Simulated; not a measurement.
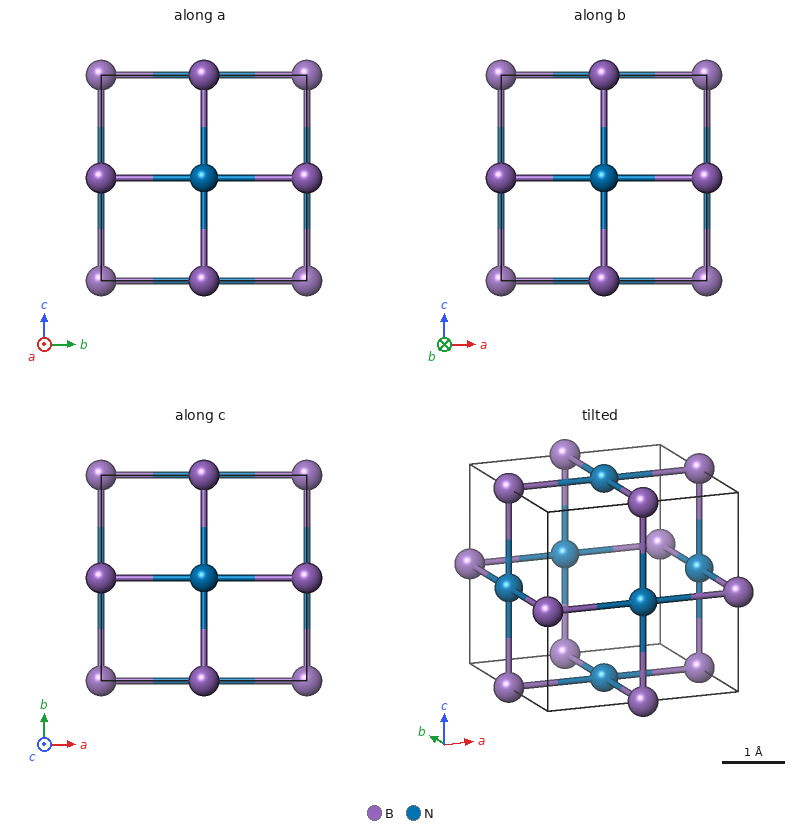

The image is a ball-and-stick drawing of a crystal, viewed along the a axis, along the b axis, along the c axis and slightly off an axis. Lines trace the edges of the conventional unit cell.

Lattice parameters: a = 3.329 Å, b = 3.329 Å, c = 3.329 Å, α = 90.00°, β = 90.00°, γ = 90.00°.

### Express the structure as a table of Wyckoff sites.

Space group Pm-3m (No. 221).
```csv
atom,site,x,y,z
B,3d,0.0000,0.5000,0.0000
N,3c,0.5000,0.0000,0.5000
```

The cell started as a structure type filled with these elements by a generator (whether the compound takes this form wasn't checked). Earlier steps of the study may have refined or changed the cell and positions. It was run through an electronic-structure code as a DFT input.

Time and hardware: the PBE single point behind this (6 atoms in its input) took 5.9 s on one thread of Arm Neoverse V1, with a peak memory of 0.27 GiB. The host was shared, so the time is rough. The program was a development build.
